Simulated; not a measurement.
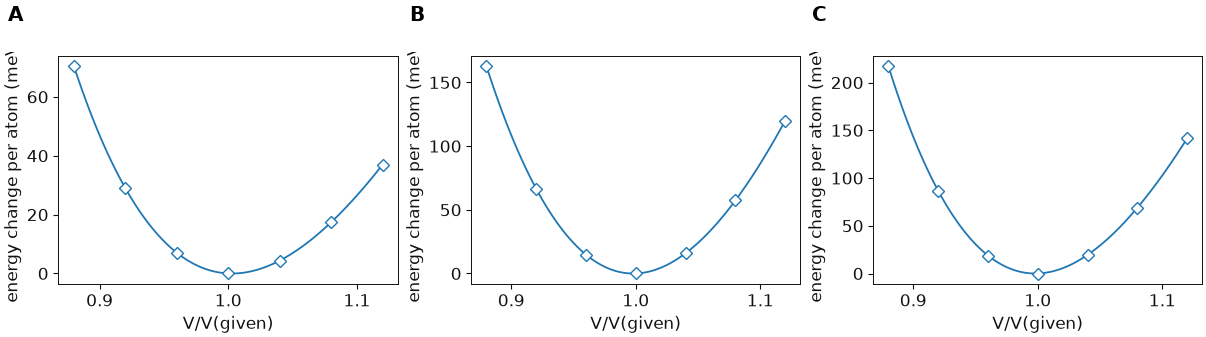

Each panel shows the energy change per atom against V/V(given) for one of these solids: Cd, P6_3/mmc (No. 194), 21.6 Å³/atom; Nb, P6_3/mmc (No. 194), 18.6 Å³/atom; Rh, P6_3/mmc (No. 194), 13.8 Å³/atom.

How it was computed, with an electronic-structure code: plane-wave DFT, scalar-relativistic PAW made under PBE with cores redone for the functional, no dispersion; the given relaxed cell is scaled uniformly, energy at zero smearing counts from the unscaled cell, pressure at the given Fermi-Dirac smearing is positive in compression. Level: r2SCAN, no spin polarisation.

> Which panel belongs to which solid?

A is Cd (energy change per atom from 0.00 meV to 70.46 meV, V0 21.67 Å³/atom, B0 51.6 GPa); B is Nb (energy change per atom from 0 meV to 163 meV, V0 18.55 Å³/atom, B0 166 GPa); C is Rh (energy change per atom from 0 meV to 217 meV, V0 13.76 Å³/atom, B0 280 GPa).

Run times: 21 timed runs behind this (r2SCAN equation of state; inputs of 2 to 4 atoms) took 11 to 38 s of wall time each (median 15 s), on one thread of Intel Xeon Platinum 8259CL (Skylake/Cascade Lake). The hosts were shared, and the program was a development build.
